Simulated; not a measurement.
System: YbN, space group F-43m (No. 216) (cell built by us, not taken from a database).

The given structure:
```yaml
crystal:
  lattice:
    - [0.00000, 2.58118, 2.58118]
    - [2.58118, 0.00000, 2.58118]
    - [2.58118, 2.58118, 0.00000]
  atoms:
    - { symbol: Yb, position: [0.00000, 0.00000, 0.00000] }
    - { symbol: N, position: [0.25000, 0.25000, 0.25000] }
```

Input of one of the runs behind the figure:
```
crystal:
  lattice:
    - [0.0, 2.5811819695, 2.5811819695]
    - [2.5811819695, 0.0, 2.5811819695]
    - [5.162363939, 5.162363939, 0.0]
  atoms:
    - { symbol: Yb, position: [0.0, 0.0, 0.0], spin: 1.0 }
    - { symbol: "N", position: [0.25, 0.25, 0.125] }
    - { symbol: Yb, position: [0.0, 0.0, 0.5], spin: -1.0 }
    - { symbol: "N", position: [0.25, 0.25, 0.625] }
basis:
  ecutwfc: 420
  ecutrho_ratio: 4
kpoints:
  mp_grid: { grid: [8, 8, 4] }
hamiltonian:
  xc: pbe
  hubbard: { sites: [{ species: Yb, l: f, u_eff: 6.0 }] }
scf:
  occupations: { method: gaussian, width: 0.05 }
  lower_state_search: "off"
output:
  forces: true
  stress: true
  eigenvalues: true
  populations: true
  hubbard: { sites: [{ species: Yb, l: f }] }
  write_density: true
  write_potential: true
  elf: true
  volumetric_format: npy
magnetization:
  spin_polarized: true
checkpoint:
  read: start.run
  write: ck
  compress: false
  write_wavefunctions: false
  write_every: 100000
```

Launched with:
```bash
dft run input.yaml --threads 2 --pin off --max-ram 2662MiB --backend cpu --events-out ev --progress --plain --runs-dir out
```

Computed with an electronic-structure code: plane-wave density functional theory, PAW datasets, Gaussian smearing 0.05 eV: magnetic starts at the geometry given; energies counted from the first row's state on a like mesh; signs (u up, d down) over the magnetic atoms in order; propagation vectors in reciprocal vectors of the given cell. Level: PBE+U, collinear spin. Hubbard U_eff: Yb 6 eV.

- PAW set: soft_2
- wave cutoff: 420 eV
- k mesh of first row: 8×8×8

Key: 1 = ferromagnetic (signs u); 2 = no spin polarisation; 3 = antiferromagnetic, doubled cell, propagation vector 0, 0, 1/2 (signs ud); 4 = antiferromagnetic, doubled cell, propagation vector 0, 1/2, 1/2 (signs ud); 5 = small parallel starting moments (signs u).

Predict the energy relative to the first start of each magnetic start.

Among these starts the lowest are no. 4, no. 1, no. 3 and no. 5, which are equal within what the calculation resolves; no. 2 is 454 meV/atom higher.

| magnetic start | energy relative to the first start (meV/atom) | largest moment (μB) | pressure (GPa) | gap on the k mesh (eV) |
| --- | --- | --- | --- | --- |
| no. 1 | 0 | 0.981 | −0.02 | 1.206 |
| no. 2 | 454 | 0.000 | 5.09 | 0.000 |
| no. 3 | 0 | 0.979 | −0.03 | 1.256 |
| no. 4 | 0 | 0.979 | −0.03 | 1.297 |
| no. 5 | 0 | 0.981 | −0.02 | 1.206 |

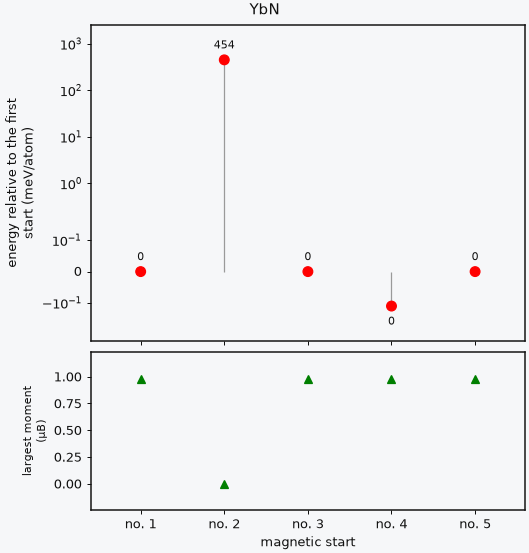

The energy axis is linear near zero and logarithmic beyond.

Time and hardware: 5 of the runs behind this (inputs of 2 to 4 atoms) took 2 to 23 s of wall time each (median 7.7 s), on 2 threads of Arm Neoverse V2. The hosts were shared, so the times are rough. The program was a development build.
